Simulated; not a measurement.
AlPO4

```yaml
crystal:
  lattice:
    - [7.55273, 0.00000, 0.00000]
    - [0.00000, 0.00000, -7.55273]
    - [0.00000, 7.55273, 0.00000]
  atoms:
    - { symbol: Al, position: [0.50000, 0.50000, 0.00000] }
    - { symbol: Al, position: [0.00000, 0.50000, 0.50000] }
    - { symbol: Al, position: [0.00000, 0.00000, 0.00000] }
    - { symbol: Al, position: [0.50000, 0.00000, 0.50000] }
    - { symbol: P, position: [0.25000, 0.75000, 0.25000] }
    - { symbol: P, position: [0.75000, 0.75000, 0.75000] }
    - { symbol: P, position: [0.75000, 0.25000, 0.25000] }
    - { symbol: P, position: [0.25000, 0.25000, 0.75000] }
    - { symbol: O, position: [0.13290, 0.86710, 0.13290] }
    - { symbol: O, position: [0.63290, 0.86710, 0.63290] }
    - { symbol: O, position: [0.63290, 0.36710, 0.13290] }
    - { symbol: O, position: [0.13290, 0.36710, 0.63290] }
    - { symbol: O, position: [0.36710, 0.86710, 0.36710] }
    - { symbol: O, position: [0.86710, 0.86710, 0.86710] }
    - { symbol: O, position: [0.86710, 0.36710, 0.36710] }
    - { symbol: O, position: [0.36710, 0.36710, 0.86710] }
    - { symbol: O, position: [0.36710, 0.63290, 0.13290] }
    - { symbol: O, position: [0.86710, 0.63290, 0.63290] }
    - { symbol: O, position: [0.86710, 0.13290, 0.13290] }
    - { symbol: O, position: [0.36710, 0.13290, 0.63290] }
    - { symbol: O, position: [0.13290, 0.63290, 0.36710] }
    - { symbol: O, position: [0.63290, 0.63290, 0.86710] }
    - { symbol: O, position: [0.63290, 0.13290, 0.36710] }
    - { symbol: O, position: [0.13290, 0.13290, 0.86710] }
```

Space group F-43m; a structure generated by program, which may or may not match a known phase.

Method: DFT PBE, scalar-relativistic, plane waves, PAW.

Core electrons are frozen (PAW), and the valence fields are smoothed inside the atomic spheres.

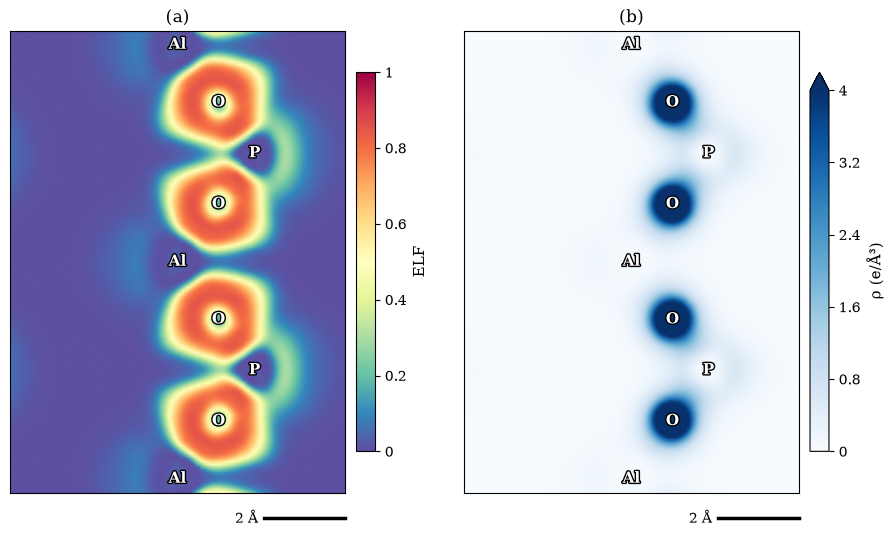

Figure 1. (a) electron localisation function; (b) valence charge density (pseudo) on the (110) plane of the conventional cell.

### What does the map show?

- Atoms in the plane: Al, P and O.
- P–O (1.53 Å): ρ at the midpoint is about 1.7 e/Å³; the ELF peaks at about 0.85 between the atoms (a shared but strongly polarised pair).
- Al–O (1.74 Å): ρ at the midpoint is about 0.75 e/Å³; the ELF peaks at about 0.85 in the valence shell of O, 0.6 Å from its nucleus, and is about 0.80 at the midpoint.
- The density dies away to nearly zero in the voids.
- The ELF also peaks beside O, away from the bonds: lone-pair regions.

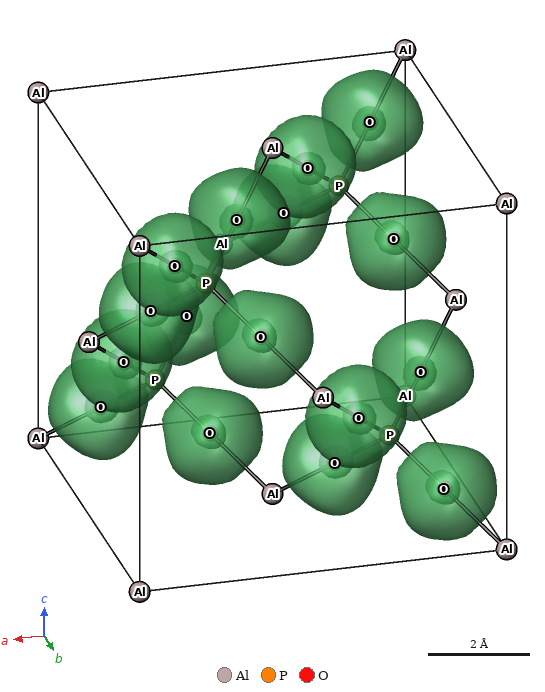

Figure 2. Isosurface of the electron localisation function at 0.65 (green), seen at an oblique angle. Only the valence region is drawn (cores and ρ < 0.01 e/Å³ removed). Sticks mark near contacts.

### Identify the bonds, lone pairs and shells in this picture.

The ELF exceeds this value in 16 regions on O in which the atom's valence shell and bonds are merged, counted in one cell of 24 atoms. Regions shared between cells count once.

### Does the calculation make it a metal, or give it a gap?

It is gapped, with a Kohn–Sham gap of 5.3 eV at the computed k-points, an upper bound to the gap of this method.

The PBE cell relaxation behind this (6 atoms in its input) took 15 s (wall time) on one thread of Arm Neoverse V1, with a peak memory of 0.33 GiB. Command: `dft run input.yaml --threads 1 --pin off --max-ram 2048MiB --backend cpu --events-out ev --progress --plain --runs-dir out`. The host was shared, and the program was a development build.
